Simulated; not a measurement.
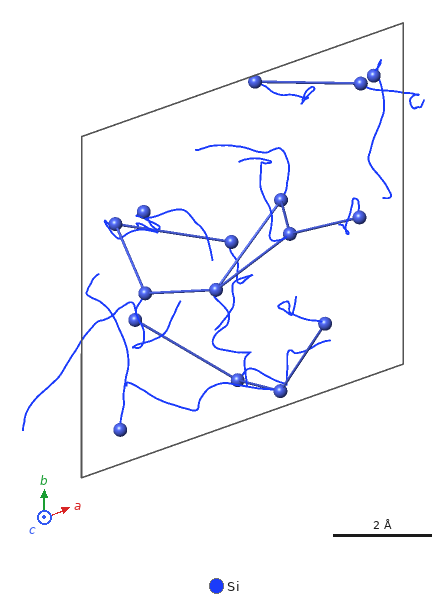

Molecular dynamics of a 16-atom cell of Si, 225 fs long. It starts from the last geometry of an earlier run, with fresh velocities. Lines trace each atom's path, in the colour of its element; spheres stand at the starting positions. Seen along the c axis in the reduced simulation cell.

Computed with DFT PBEsol, scalar-relativistic, plane waves, PAW. Set-up: plane-wave cutoff 420 eV; k-point mesh 2 × 2 × 2; Fermi-Dirac smearing 0.36 eV; low-accuracy preset; volume 1.15 times that of the reference cell; Langevin thermostat and barostat (NPT); set temperature 2940 K; time step 1.5 fs; friction 0.005 per fs; target pressure 1 GPa.

### How do the atoms move?

Root-mean-square distances from the starting positions over the second half, with the common drift of all atoms taken out: Si 1.74 Å. That is a large part of the typical shortest distance between atoms in the first frame, about 2.2 Å and still growing: the atoms leave their places as in a liquid. Bond changes: 24 Si–Si bonds break between 38 fs and 220 fs; 28 Si–Si bonds form between 39 fs and 224 fs. Over the second half the temperature averages 3438 K (spread ±496 K). The pressure hasn't settled at its target of 1.0 GPa. The potential energy in the second half lies on average 164 meV per atom below the first frame. The mean pressure there is −0.3 GPa. The volume ends −13.4 % from the start. The conserved quantity stays between −0.31 and 0.35 meV per atom of its start. A straight-line fit has a slope that amounts to +0.21 meV per atom over 225 fs (under 0.1 % of the mean kinetic energy), and the ripple about it is 0.2 % of the kinetic energy's fluctuation. With a drift under 2 % and a ripple under 7 %, the integration is accurate.

Limits of the set-up: the k-point mesh may be coarse for a cell with partly filled bands; the program's low-accuracy preset was used.

The run took 11 min on 1 thread of Intel(R) Xeon(R) 6975P-C (Granite Rapids) (shared host), peak memory 0.87 GiB.
